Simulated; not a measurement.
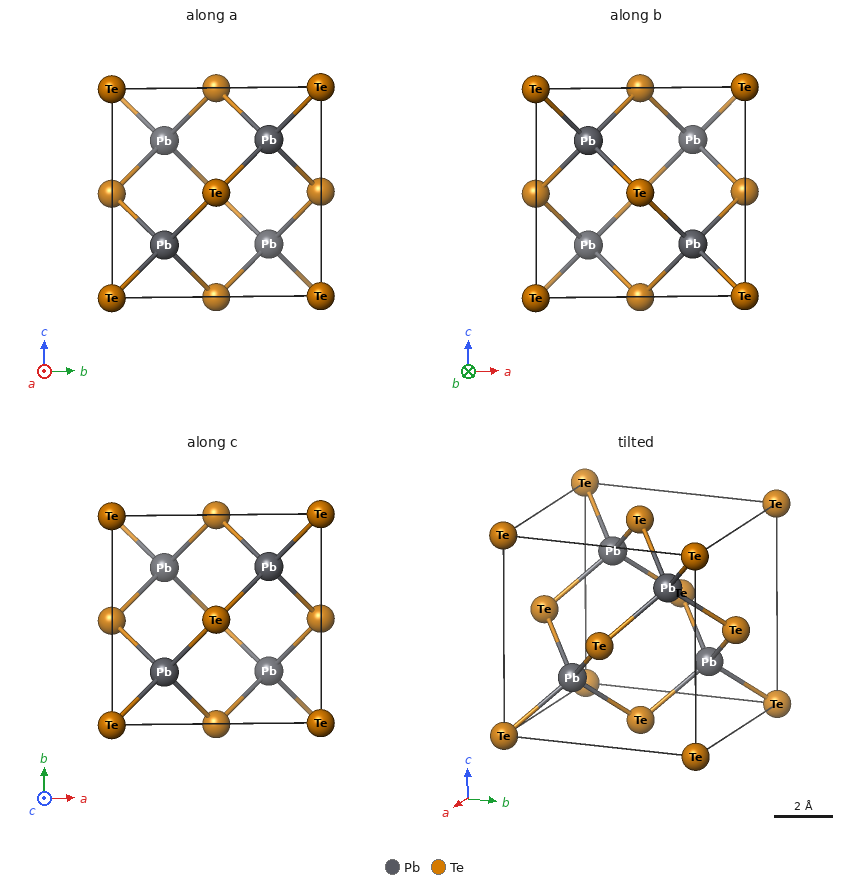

A ball-and-stick rendering, viewed along the a axis, along the b axis, along the c axis and slightly off an axis. The drawn cell (a repeat of the simulation cell) is outlined; an atom on or near a face, edge or corner is repeated at each equivalent position.

Lattice parameters: a = 7.320 Å, b = 7.320 Å, c = 7.320 Å, α = 89.43°, β = 89.43°, γ = 89.43°. Put a along x and b in the xy plane.

### Express the structure as a POSCAR file, with free fractional coordinates to two decimals.

```
Pb Te
1.0
     7.320    0.000    0.000
     0.073    7.319    0.000
     0.073    0.072    7.319
Pb Te
4 4
Direct
  0.75 0.25 0.25
  0.25 0.75 0.25
  0.25 0.25 0.75
  0.75 0.75 0.75
  0.00 0.50 0.50
  0.50 0.00 0.50
  0.50 0.50 0.00
  0.00 0.00 0.00
```

Source of the structure: a structure type filled with these elements by a generator (whether the compound takes this form wasn't checked). Earlier steps of the study, as a rule a relaxation of our own, may have changed the cell and positions, so they can lie some per cent off the listed ones. An electronic-structure calculation with the program was run on it.

The run behind this (2 atoms in its input) took 6 min of wall time on 4 threads of Arm Neoverse V1, with a peak memory of 2.2 GiB. Launch command: `dft run input.yaml --threads 4 --pin off --max-ram 4608MiB --backend cpu --events-out ev --progress --plain --runs-dir out`. The host was shared with other jobs. The program was a development build.
